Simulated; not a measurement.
ThAs (P4_2/mmc, No. 131): the geometry relaxed at fixed volume with DFT PBEsol, scalar-relativistic, plane waves, PAW; the starting structure was generated, so it need not be a known form of this composition.

```yaml
crystal:
  lattice:
    - [4.17035, 0.00000, 0.00000]
    - [0.00000, 4.17035, 0.00000]
    - [0.00000, 0.00000, 7.71112]
  atoms:
    - { symbol: Th, position: [0.00000, 0.50000, 0.00000] }
    - { symbol: Th, position: [0.50000, 0.00000, 0.50000] }
    - { symbol: As, position: [0.00000, 0.00000, 0.25000] }
    - { symbol: As, position: [0.00000, 0.00000, 0.75000] }
```

### What will a HAADF-like image along [101] show? The image is simulated as a sum over atoms of Z^1.8, blurred by a 0.63 Å probe (no channelling). The probe carries 15 % of its weight in a tail 2.5 times as wide. Shot noise was added.

The columns repeat on a rectangular net of 3.67 × 4.17 Å (plane group p2mm). The brightest columns hold 1 Th per repeat. The As columns make no clear peak of their own: they are too faint or too near a brighter column. The shortest distance between visible columns is 2.09 Å in projection (between Th columns). Along the beam the structure repeats every 8.77 Å (by the cell; the image doesn't show it).

| column | atoms along the beam per repeat | peak brightness |
| --- | --- | --- |
| Th | 1 Th | 100 % |
| As | 1 As | 20 % |

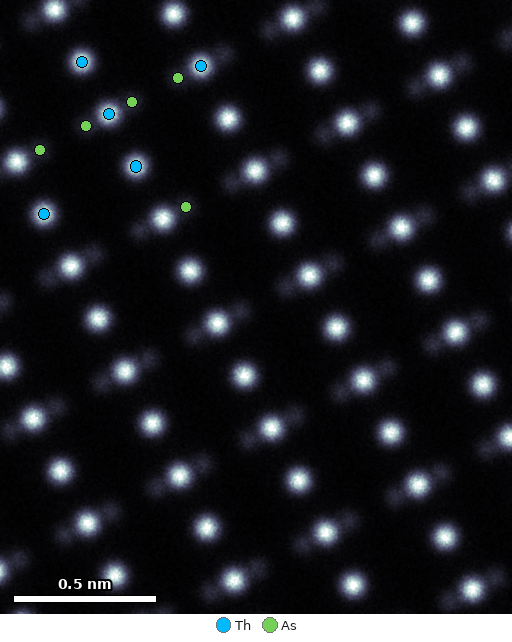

The simulated image, with the columns of the model marked in one corner.

Run time: the PBEsol fixed-volume relaxation behind this (4 atoms in its input) took 17 s on 4 threads (processor not recorded). The program was a development build.
